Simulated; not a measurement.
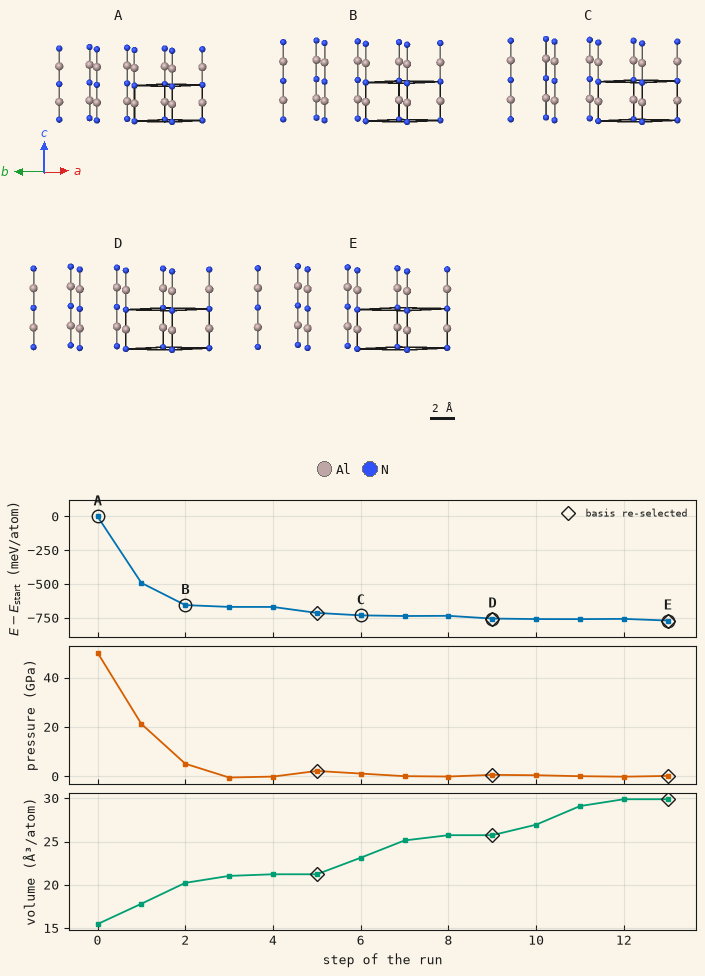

Frames of a relaxation of solid AlN (a generated structure, set up in P6/mmm) (coarse preliminary run), marked on the history of the run. The picture is a ball-and-stick view of the cell of the calculation, repeated 1 × 3 × 2 with one cell outlined, seen from a free direction.

All numbers below come from DFT PBE, scalar-relativistic, plane waves, PAW.

Input
```yaml
crystal:
  lattice:
    - [3.41912466, 0.0, 0.0]
    - [-1.70956233, 2.96104881, 0.0]
    - [0.0, 0.0, 3.05554967]
  atoms:
    - { symbol: Al, position: [0.0, 0.0, 0.5] }
    - { symbol: "N", position: [0.0, 0.0, 0.0] }
basis:
  ecutwfc: 420
kpoints:
  mp_grid: { grid: [6, 6, 6] }
hamiltonian:
  xc: pbe
scf:
  occupations: { method: gaussian, width: 0.1 }
  lower_state_search: "off"
output:
  forces: true
  stress: true
  eigenvalues: true
relax:
  adjacent_minimum: "off"
  f_tol: 0.04
  max_steps: 70
  cell: { stress_tol: 0.4 }
```

Run as
```bash
dft run input.yaml --threads 1 --pin off --max-ram 2560MiB --backend cpu --events-out ev --progress --plain --runs-dir out
```

Describe the path.

The atoms keep their places relative to the cell (all moves are under 0.005 Å). The volume changes by +93.2 %, with a = b 3.419 → 4.522 Å (+32.3 %), c 3.056 → 3.375 Å (+10.5 %). Some distances before and after: Al1–N2 1.528 → 1.687 Å. The space group stays P6/mmm (No. 191). After 10 accepted moves (13 points after the start) the energy has fallen by 769 meV per atom. All forces vanish by symmetry, so only the cell relaxes. The pressure goes from 50.06 to 0.21 GPa. At 3 points the geometry stayed and the basis and grid were re-selected for the new cell (energy shift of 44.2 meV per atom at most each time). Energy changes below include the shifts from bases selected anew. From step 0 to 2: volume +30.8 %, energy −655 meV per atom. From step 2 to 6: volume +14.3 %, energy −76.0 meV per atom. From step 6 to 9: volume +11.3 %, energy −23.6 meV per atom. From step 9 to 13: volume +16.1 %, energy −14.6 meV per atom.

Time and hardware: the PBE cell relaxation behind this (2 atoms in its input) took 24 s on one thread of Intel Xeon at 2.7 GHz, with a peak memory of 0.32 GiB. The host was shared, and the program was a development build.
